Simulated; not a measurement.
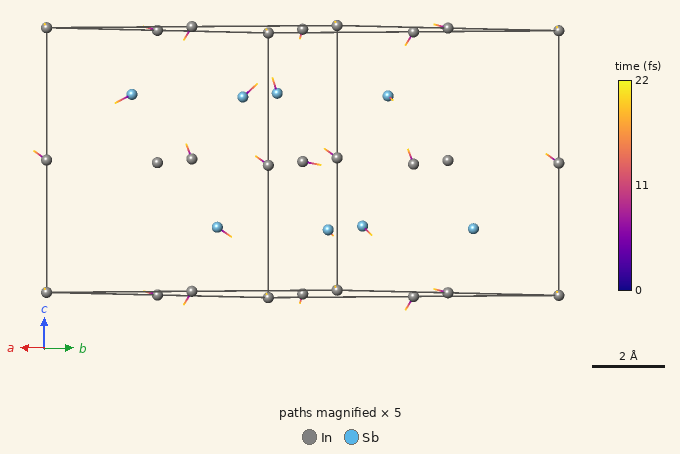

A Born-Oppenheimer molecular dynamics run of a 16-atom cell of InSb (built on the NiAs type), of which 22 fs are on record. Lines trace each atom's path, coloured by time; spheres stand at the starting positions. The excursions are magnified 5 times. Seen from a free direction in the simulation cell.

The calculation used DFT, PBE, plane waves, PAW. Set-up: plane-wave cutoff 420 eV; k-point mesh 3 × 3 × 3; Fermi-Dirac smearing 0.086 eV; constant energy (NVE); velocities drawn for 1000 K; time step 2 fs.

**How do the atoms move?**

In the second half of the run the atoms are, in the root-mean-square, this far from where they began (common drift taken out): Sb 0.08 Å, In 0.07 Å. The run lasts only 22 fs, too short to tell vibration from diffusion. The mean temperature in the second half is 920 K (standard deviation 30 K). The potential energy in the second half lies on average 9.7 meV per atom above the first frame. The run was cut off by its time limit after 11 steps.

The run took 7.7 min on 4 threads of Arm Neoverse N1, on a shared host, peak memory 2.2 GiB.
